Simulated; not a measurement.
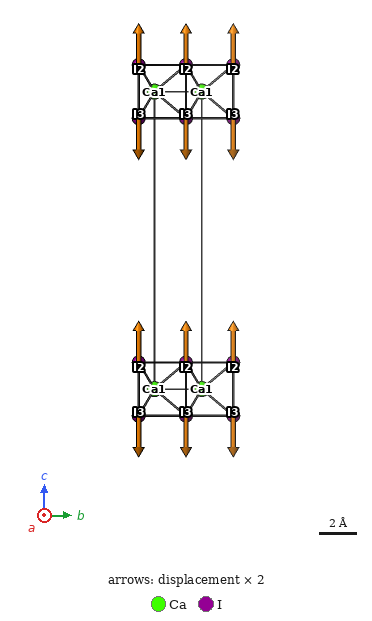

A relaxation of solid CaI$_{2}$ (built on the MoS2-187 type type). The starting structure is drawn; orange arrows show the displacements (the part carried along by the change of the cell is left out), magnified 2 times.

A ball-and-stick model of the cell of the calculation, seen along the a axis.

Level of theory: DFT, PBEsol, plane waves, PAW. (plane-wave cutoff 420 eV; k-point mesh 9 × 9 × 2; occupations fermi dirac; smearing width 0.03 eV; no spin polarisation; cell and atoms relaxed; force threshold 0.01 eV/Å; at most 120 steps)

### Atoms of which element are displaced furthest, and by how much?

Iodine: up to 1.16 Å, against 0.00 Å for calcium.

### What did the optimiser do to the structure, and how much energy did it gain?

The largest moves relative to the cell, 1.16 Å, are those of I2 and I3. I3 goes along −c. Ca stays in place. The volume changes by +6.7 %, with a = b 3.006 → 4.278 Å (+42.3 %), c 16.365 → 8.621 Å (−47.3 %). Some distances before and after: Ca1–Ca1 3.006 → 4.278 Å, I2–I2 3.006 → 4.278 Å, I2–I3 2.929 → 3.862 Å, Ca1–I2 2.271 → 3.135 Å. Bond angles that change, for instance: I2–Ca1–I3 80.3° → 76.0°, I2–Ca1–I2 82.9° → 86.0°, Ca1–I3–Ca1 82.9° → 86.0°. The space group stays P-6m2 (No. 187). After 29 accepted moves (33 points after the start) the energy has fallen by 17.934 eV per cell of the calculation. The largest force component goes from 16 to 0.006 eV/Å. Pressure: 60.88 GPa at the start and 0.01 GPa at the end. The line search rejected the trial step at point 12 of the run, counted from 0. The SCF was repeated 3 times at an unchanged geometry on a basis and grid sized afresh for the cell, which shifted the energy by 0.367 eV per cell of the calculation at most. Cost: 3.3 min on 2 threads of Arm Neoverse N1, on a shared host, peak memory 0.42 GiB.

Limits of the set-up: without a dispersion correction the spacing of layers or molecules that only dispersion holds together is unreliable.
